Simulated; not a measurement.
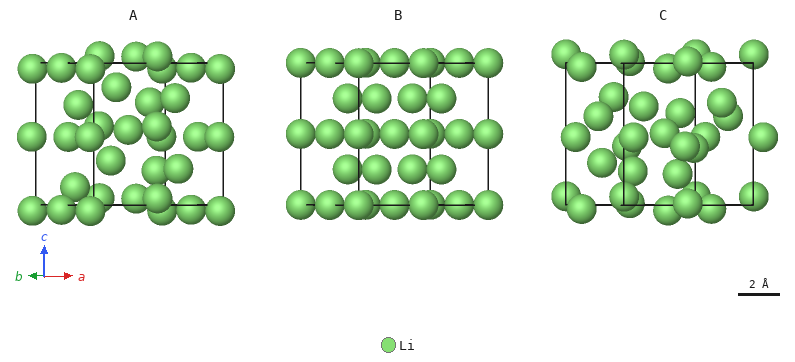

Molecular dynamics of a 16-atom cell of Li, 250 fs long. The cell was cut from the bcc crystal. 3 frames in shuffled order; frame B is the first. Style: spheres-only. Shown: the simulation cell, from a free direction. Atoms are followed out of the cell.

These are results of DFT PBE, scalar-relativistic, plane waves, PAW, not measurements. Set-up: plane-wave cutoff 420 eV; k-point mesh 2 × 2 × 2; Fermi-Dirac smearing 0.11 eV; Langevin thermostat (NVT); set temperature 1300 K; time step 1 fs; friction 0.02 per fs.

### Put the frames in order of time.

B, A, C, at 0 fs, 35 fs, 250 fs; the root-mean-square distance from the start grows as 0.00, 0.46, 0.90 Å. Root-mean-square distances from the starting positions over the second half, with the common drift of all atoms taken out: Li 0.84 Å. Against the typical shortest distance between atoms in the first frame, about 3.0 Å these are large excursions, but over 250 fs one can't yet tell strong vibration from the start of diffusion.

Limits of the set-up: the k-point mesh may be coarse for a cell with partly filled bands.

Cost: 8.8 min on 1 thread of Intel(R) Xeon(R) Platinum 8488C (Sapphire Rapids), on a shared host, peak memory 0.56 GiB.
